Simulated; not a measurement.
```
Ni Sn
1.0
     5.97379    0.00000    0.00000
    -2.98690    5.17346    0.00000
     0.00000    0.00000    4.56292
Ni Sn
3 4
Direct
  0.33333 0.66667 0.50000
  0.66667 0.33333 0.50000
  0.00000 0.00000 0.99900
  0.00000 0.00000 0.49900
  0.50000 0.00000 0.99990
  0.00000 0.50000 0.99990
  0.50000 0.50000 0.99990
```

Space group P6/mmm; a structure generated by program, which may or may not match a known phase; computed without spin polarisation.

Level of theory: DFT PBE, scalar-relativistic, plane waves, PAW.

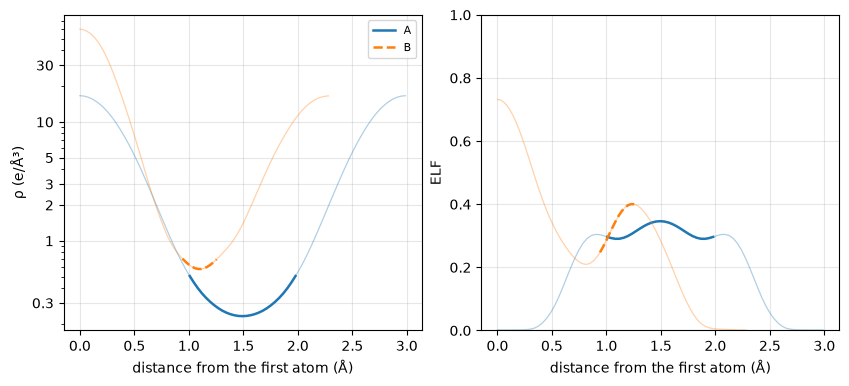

Ni$_{3}$Sn$_{4}$. Valence charge density (pseudo) and electron localisation function along straight lines between neighbouring atoms. Thin, pale parts lie inside the atomic spheres.

The density is the valence pseudo-density of a PAW calculation; it isn't the true density close to the nuclei.

> Which curve belongs to which contact (Ni–Sn and Sn–Sn)? The first atom named is at distance zero.

Curve A: Sn–Sn (2.99 Å): ρ is about 0.23 e/Å³ halfway; the ELF is about 0.35 at the midpoint (no localised pair shows between them). Curve B: Ni–Sn (2.28 Å): the density is about 0.59 e/Å³ at the midpoint; the ELF is about 0.40 at the midpoint.

The PBE cell relaxation behind this (7 atoms in its input) took 68 s on 4 threads of Arm Neoverse V1, with a peak memory of 0.68 GiB. Launch command: `dft run input.yaml --threads 4 --pin off --max-ram 8192MiB --backend cpu --events-out ev --progress --plain --runs-dir out`. The host was shared with other jobs. The program was a development build.
